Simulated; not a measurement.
## Density-of-states calculation of Ir8O13 (part 1 of 2)

Ir8O13 (P1, 21 atoms in the cell), computed with DFT PBE, scalar-relativistic, plane waves, PAW, no spin polarisation.

The structure was built on a prototype by a generator; it need not be a known phase. It belongs to a series of runs on one base structure; here: 3 of 16 O atoms taken out at random, relaxed. Figures and captions count atoms from 1; the log counts them from 0 in places.

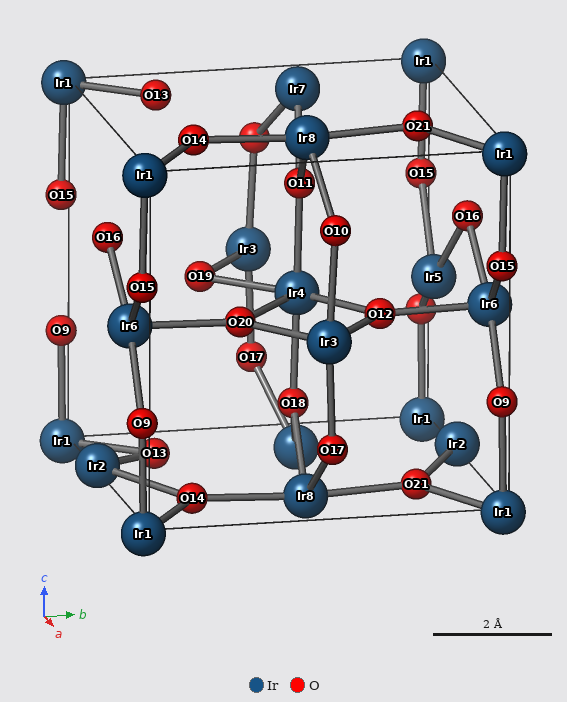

Fig. 1: The structure (ball-and-stick view of the cell of the calculation, set on other vectors, seen slightly off an axis; atoms are numbered from 1 in the order of the input).

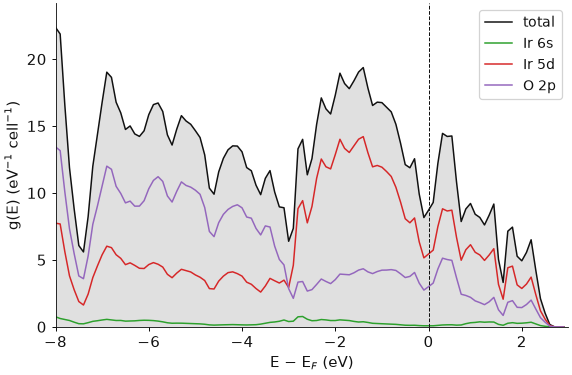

Fig. 2: Density of states (projected on Löwdin-orthogonalised atomic shells), with energies from the Fermi level. There are states at the Fermi level: a metal at this level of theory.

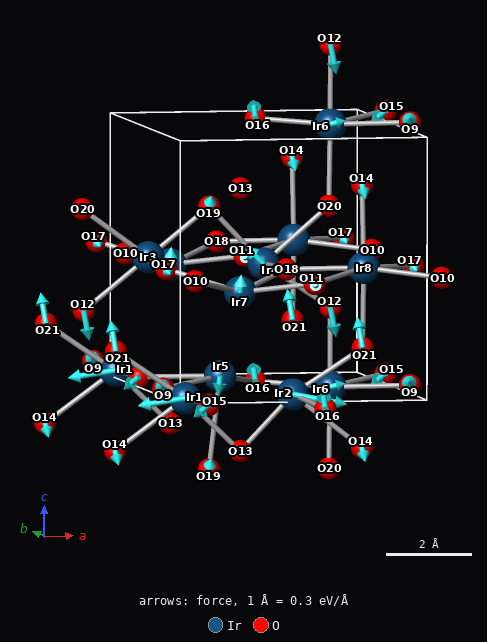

Fig. 3: Forces on the atoms as teal arrows (ball-and-stick view of the cell of the calculation, seen slightly off an axis; bonded neighbours outside the cell are drawn too; atoms are numbered from 1 in the order of the input). The largest act on Ir2 (0.40 eV/Å); Ir1 (0.34 eV/Å); O16, O21 (0.23 eV/Å); O12 (0.22 eV/Å), among others. The geometry is not a stationary point of this energy.

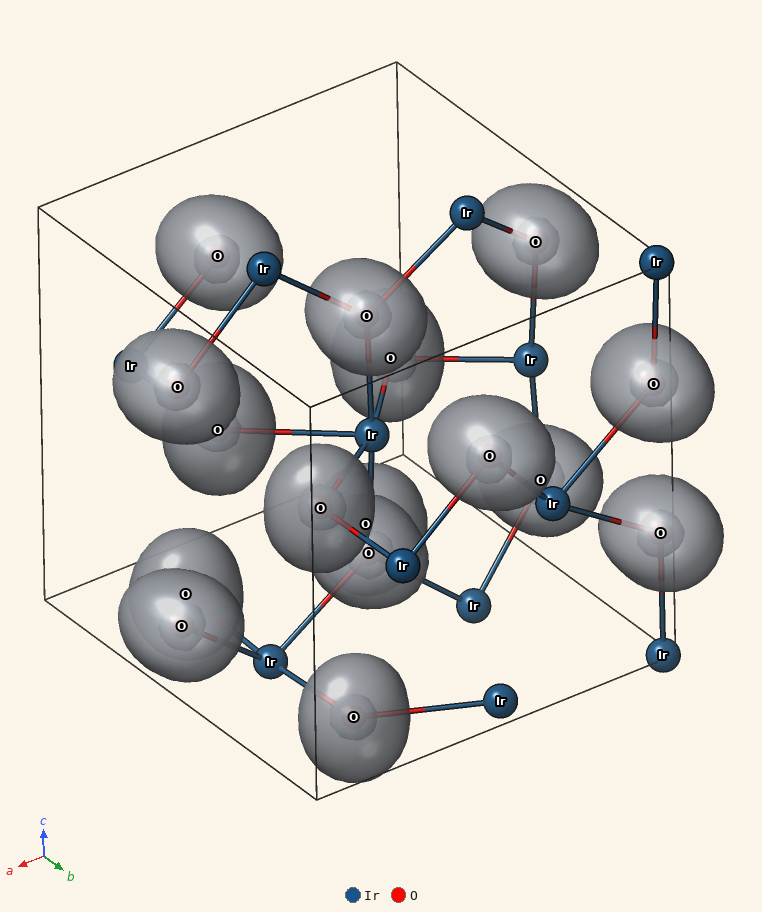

Fig. 4: Isosurface of the electron localisation function at 0.65 (grey), seen at an oblique angle. Core shells and regions of very low density are left out. Sticks mark near contacts. The outline is the cell set on symmetry axes. Values along some short contacts: Ir–O (1.89 Å): the ELF is about 0.25 at the midpoint (no shared pair; the contact is polar). Ir–O (1.93 Å): the ELF is about 0.20 at the midpoint (no shared pair; the contact is polar). The fields are those of the smooth PAW valence density.

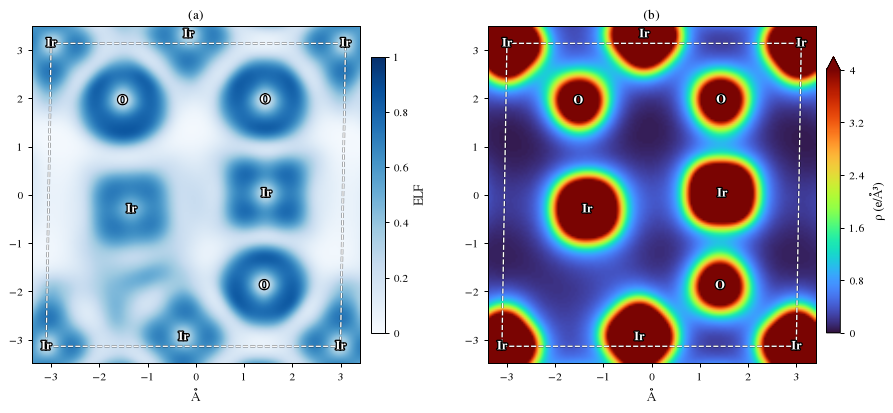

Fig. 5: (a) electron localisation function; (b) valence pseudo-density on the (001) plane of the conventional cell. The plane passes through Ir and O nuclei. Ir–O (1.90 Å): the density is about 1.2 e/Å³ at the midpoint; the ELF is about 0.25 at the midpoint (no shared pair; the contact is polar). Ir–O (1.94 Å): ρ at the midpoint is about 1.1 e/Å³; the ELF is about 0.20 at the midpoint; a polar contact without a shared pair, in a metal. Ir–O (1.99 Å): ρ is about 0.93 e/Å³ halfway; the ELF is about 0.20 at the midpoint; no shared pair; the contact is polar. Ir–O (2.02 Å): ρ is about 0.85 e/Å³ halfway; the ELF is about 0.15 at the midpoint; no shared pair; the contact is polar. Ir–O (2.03 Å): ρ at the midpoint is about 0.85 e/Å³; the ELF is about 0.20 at the midpoint; no shared pair; the contact is polar. Away from the nuclei the density in this plane falls to 0.05 e/Å³ at its lowest. The strong features right at Ir lie inside the PAW spheres (semicore, d or f shells) and say nothing about bonding.

These pictures come from the run below.

Input file:
```yaml
crystal:
  lattice:
    - [0.073798, 0.00266, 6.096673]
    - [4.508902, 4.496789, 0.054447]
    - [-4.44369, 4.431576, -0.050659]
  atoms:
    - { symbol: Ir, position: [0.0186313614, 0.9955718265, 0.0199790232] }
    - { symbol: Ir, position: [0.4684495717, 0.0431967972, 0.023961798] }
    - { symbol: Ir, position: [0.011719683, 0.4980014073, 0.5039692003] }
    - { symbol: Ir, position: [0.4775425256, 0.4953946029, 0.4735475059] }
    - { symbol: Ir, position: [0.2940782459, 0.4671452592, 0.051661671] }
    - { symbol: Ir, position: [0.7507776335, 0.504622167, 0.9994146904] }
    - { symbol: Ir, position: [0.2431045267, 0.0002012085, 0.4207645454] }
    - { symbol: Ir, position: [0.7437015475, 0.9990262439, 0.5073404783] }
    - { symbol: O, position: [0.0174021658, 0.3035431278, 0.0240831123] }
    - { symbol: O, position: [0.0044362237, 0.8056786934, 0.4860648827] }
    - { symbol: O, position: [0.489386518, 0.8039307119, 0.4697867255] }
    - { symbol: O, position: [0.7497067241, 0.497335983, 0.3040017543] }
    - { symbol: O, position: [0.2452118976, 0.0070861692, 0.8154925648] }
    - { symbol: O, position: [0.7398084521, 0.0104026729, 0.8219121355] }
    - { symbol: O, position: [0.0270562832, 0.6856173047, 0.0281349894] }
    - { symbol: O, position: [0.5004725699, 0.6875171541, 0.0056543384] }
    - { symbol: O, position: [0.9987267093, 0.1934581933, 0.4909133552] }
    - { symbol: O, position: [0.4840682242, 0.1903319942, 0.4844377869] }
    - { symbol: O, position: [0.2580757164, 0.4967396684, 0.6932890569] }
    - { symbol: O, position: [0.7429993911, 0.4954820859, 0.6908535367] }
    - { symbol: O, position: [0.7432921893, 0.0133716461, 0.2001423261] }
basis:
  ecutwfc: 420
kpoints:
  mp_grid: { grid: [5, 5, 5] }
hamiltonian:
  xc: pbe
scf:
  occupations: { method: gaussian, width: 0.1 }
  n_extra_bands: 10
output:
  forces: true
  stress: true
  eigenvalues: true
  populations: true
  dos:
    method: { smearing: { sigma: 0.1, scheme: gaussian } }
    projected: true
    de: 0.02
  write_density: true
  write_potential: true
  elf: true
  volumetric_format: npy
```

Run as:
```bash
dft run input.yaml --threads 4 --pin off --max-ram 9216MiB --backend cpu --events-out ev --progress --plain --runs-dir out
```

What the program printed:
```
scf.n_extra_bands = 10 over 107 filled bands (N_el = 214.0): the run solves 117 bands
Engine: dft, x86_64-unknown-linux-gnu
Pseudopotentials: kind: paw
Pseudopotential: Ir, paw, valence charge 17, recommended cutoff 420 eV (normal), Ir.paw
Pseudopotential: O, paw, valence charge 6, recommended cutoff 420 eV (normal), O.paw
Functional definition: PBE
  parameter kappa = 0.804
  parameter beta = 0.06672455060314922
  exchange = pbe_x(kappa = kappa, mu = beta*pi^2/3)
  correlation = pbe_c(beta = beta)
Crystal: 21 atoms, lattice volume = 243.612 Å³
Basis set: ecut = 420 eV, 4763 PW (Γ), exchange–correlation on 90×90×90 points (8 copies of the dense FFT grid, shifted against one another)
Bands: 117, of which v1, the nominal top of the filled ones, is band 107 counted from 1 (106 counted from 0)
Symmetry: 1 space group operations
Space group: P1 (ITA 1), of the structure as read, at distance tolerance 6.2e-5 Å
k-points: 63 of 125 (time reversal used)
Non-local potential: Ir, projectors of the file, l = 0: 3, l = 1: 2, l = 2: 2, l = 3: 1
Non-local potential: O, projectors of the file, l = 0: 2, l = 1: 2, l = 2: 1
PAW form: soft (Blöchl's): semilocal exchange-correlation on the pseudo side does not see the compensation charge
PAW one-centre angular grid: Ir, 590 points (default); XC on 64 Gauss nodes
PAW one-centre angular grid: O, 110 points (default); XC on 64 Gauss nodes
Initial density: superposition of atomic densities (neutral atoms: chi_scale 0, normalization atom), corrected by the library's trained network
Initial wavefunctions: pseudopotential atomic-orbital guess
Functional: x = pbe(κ = 0.804, μ = 0.2195149727645171), c = pbe(β = 0.06672455060314922)
SCF iter   1: F=—  HF=-102836.993843 eV  |F-HF|=—  |Δ(HF+E_count)|=         —  Δρ=1.30e-2  dr2=3.85e-1  ethr=1.77e-3  ⟨swp⟩=5.0  Hψ=25811  notcnv=0
preconditioner: auto → LDOS  [metal: Δε(μ)=0.003 eV  Ē_g=8.059 eV  σ=0.100 eV  W_gap=0.02  n_scr=80 (ndim 8)  ℏωp=29.1 eV  f_vac=0.030  D(μ)=8.19/eV (n_scr^D=68)  β→1.0]
SCF iter   2: F=—  HF=-102836.970619 eV  |F-HF|=—  |Δ(HF+E_count)|=   2.32e-2  Δρ=6.27e-3  dr2=1.05e-1  ethr=1.80e-4  ⟨swp⟩=2.3  Hψ=13828  notcnv=0  defer=129
SCF iter   3: F=—  HF=-102836.950544 eV  |F-HF|=—  |Δ(HF+E_count)|=   2.01e-2  Δρ=1.51e-3  dr2=9.71e-3  ethr=4.93e-5  ⟨swp⟩=2.0  Hψ=11163  notcnv=0  defer=129
SCF iter   4: F=—  HF=-102836.948768 eV  |F-HF|=—  |Δ(HF+E_count)|=   1.78e-3  Δρ=5.18e-4  dr2=7.72e-4  ethr=4.54e-6  ⟨swp⟩=2.0  Hψ=12005  notcnv=0  defer=129
SCF iter   5: F=—  HF=-102836.948649 eV  |F-HF|=—  |Δ(HF+E_count)|=   1.19e-4  Δρ=1.62e-4  dr2=5.20e-5  ethr=3.61e-7  ⟨swp⟩=2.0  Hψ=12460  notcnv=0  defer=129
SCF iter   6: F=—  HF=-102836.948413 eV  |F-HF|=—  |Δ(HF+E_count)|=   2.35e-4  Δρ=5.78e-5  dr2=7.48e-6  ethr=2.43e-8  ⟨swp⟩=2.0  Hψ=11191  notcnv=0  defer=24
SCF iter   7: F=—  HF=-102836.948413 eV  |F-HF|=—  |Δ(HF+E_count)|=   2.18e-8  Δρ=1.75e-5  dr2=7.06e-7  ethr=3.49e-9  ⟨swp⟩=2.0  Hψ=11031  notcnv=0  defer=24
SCF iter   8: F=-102836.948413 eV  HF=-102836.948413 eV  |F-HF|=4.57e-8  |Δ(HF+E_count)|=   4.01e-8  Δρ=6.08e-6  dr2=7.77e-8  ethr=4.67e-11  ⟨swp⟩=12.0  Hψ=51705  notcnv=0
SCF 1 converged in 8 iterations: F = -102836.948413 eV  dr2 = 7.77e-8
  greatest PAW one-centre occupation: 1.000 electrons in one spin orbital (limit 2), on the Ir atom at site 7 (counted from 0), in its partial waves of l = 0
SCF converged after 8 iterations
Free energy (F): -102836.948413 eV
Harris-Foulkes:  -102836.948413 eV  (|F-HF|=4.57e-8)
Internal energy: -102836.904553 eV  (E = F + TS)
E sigma→0 (E₀):  -102836.926483 eV
Entropy (-TS):   -0.043860 eV (-2.089 meV/atom)
Fermi energy:    14.201623 eV
--- Per-component energies (eV) ---
  E_band       = -1912.158946
  E_kinetic    = 7227.128341
  E_local      = -17205.256817  (includes V_loc(G=0)·N_el)
  E_nonlocal   = 1212.146043
  E_hartree    = 6378.523212
  E_xc         = -3077.261740
  E_vxc        = -3590.760006  (∫ρ·V_xc dr)
  E_paw        = -75838.207793  (= ΣΔE_a)
  E_vpaw       = -2312.490289  (= ΣTr[D̂ρ^β])
  E_aug_tail   = 0.032161  (compensation charges beyond the density's cutoff)
  E_ewald      = -21534.007961
  E_smearing   = -0.043860  (= −TS)
  E_closure    = 0.000000  (closes the sum)
  Σ components = -102836.948413   (vs F -102836.948413, Δ=0.00e0)
```

Run time: the PBE single point behind this (21 atoms in its input) took 93 s (wall time) on 4 threads of Intel Xeon Platinum 8259CL (Skylake/Cascade Lake), with a peak memory of 1.9 GiB. The host was shared, and the program was a development build.
